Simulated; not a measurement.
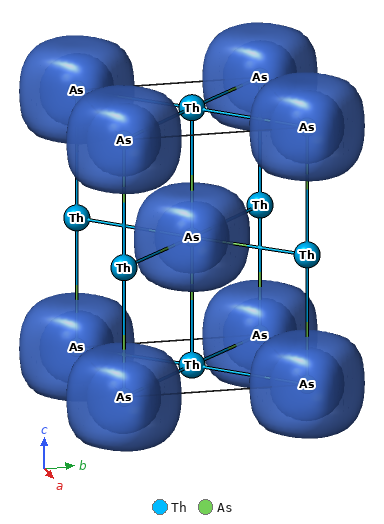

*ThAs. Isosurface of the ELF at 0.65 (blue), seen slightly off an axis. Core shells and regions of very low density are left out. Sticks mark near contacts.*

Space group I4mm; started from the rocksalt prototype; changed on purpose from its base cell (atom 1 (Th) moved 0.02 A along y).

The calculation used DFT PBE, spin-orbit coupling, plane waves, PAW.

In a PAW calculation such maps are meaningful between the atoms, not at the nuclei.

```
Th As
1.0
    -3.00334    0.00000   -3.00334
    -3.00334    0.00000    3.00334
     0.00000    6.00669    0.00000
Th As
2 2
Direct
  0.50000 0.50000 0.00333
  0.00000 0.00000 0.50333
  0.00000 0.00000 0.00000
  0.50000 0.50000 0.50000
```

Question: What do the ELF domains correspond to?

Answer: The ELF exceeds this value in two regions wrapped around As (the valence shell of each), counted in one cell of 4 atoms. Regions shared between cells count once. Along the contacts the grid gives the following. Th–As (2.98 Å): the ELF is about 0.30 at the midpoint. Th–As (3.02 Å): the ELF is about 0.25 at the midpoint.

Question: Does the calculation give a band gap?

Answer: It has no gap at the Fermi level in this calculation.

The PBE single point with spin-orbit coupling behind this (2 atoms in its input) took 20 s (wall time) on 4 threads of Arm Neoverse V1, with a peak memory of 0.86 GiB. Launch command: `dft run input.yaml --threads 4 --pin off --max-ram 8192MiB --backend cpu --events-out ev --progress --plain --runs-dir out`. The host was shared, so the time is rough. The program was a development build.
